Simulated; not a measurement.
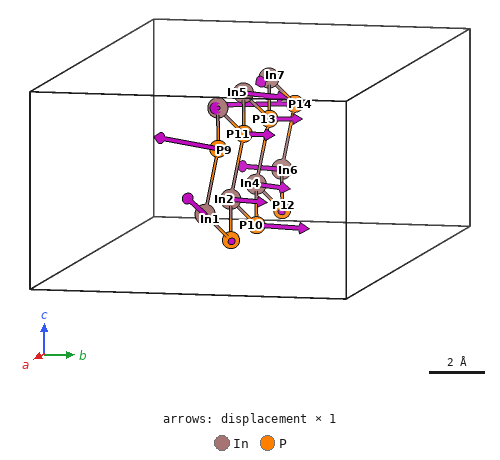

This is a relaxation of a wire of composition InP. The starting structure is drawn; purple arrows show the displacements (the part carried along by the change of the cell is left out), at their true length.

The picture is a ball-and-stick view of the cell of the calculation, with the vacuum cut short, seen slightly off an axis.

Case: armchair ribbon, 7 formula units a period.

Computed with DFT PBE, scalar-relativistic, plane waves, PAW. Set-up: plane-wave cutoff 420 eV; k-point mesh 1 × 1 × 5; occupations gaussian; smearing width 0.05 eV; no spin polarisation; cell relaxed at fixed a, b, alpha, beta, gamma; force threshold 0.02 eV/Å; at most 45 steps.

Question: Atoms of which element are displaced furthest, and by how much?

Answer: Phosphorus: up to 3.43 Å, against 2.50 Å for indium.

Question: What happened in the run?

Answer: The largest moves relative to the centre of the atoms, 3.43 Å, are those of P atoms. By element the largest moves are P 3.43 Å, In 2.50 Å. Along the periodic axis the drawn cell goes c 7.311 → 7.018 Å (−4.0 %). Among the contacts that change: In–P 2.487 → 2.373 Å, In–P 2.487 → 2.557 Å, In–P 2.487 → 2.527 Å, In–P 2.487 → 2.447 Å. Among the angles between lasting bonds that change: P–In–P 116.1° → 162.1°, In–P–In 116.1° → 83.8°, In–P–In 116.1° → 89.7°. The energy falls by 2.821 eV per cell of the calculation in 26 accepted moves (28 points after the start). Largest force component: 0.9 eV/Å at the start, 0.02 eV/Å at the end. The line search rejected the trial step at point 20 of the run, counted from 0. The SCF was repeated once at an unchanged geometry on a basis and grid sized afresh for the cell, which shifted the energy by 3.0 meV per cell of the calculation at most. Cost: 2.4 min on 4 threads of AMD EPYC 9R45 96-Core Processor (Zen 5) (shared host), peak memory 2.1 GiB.
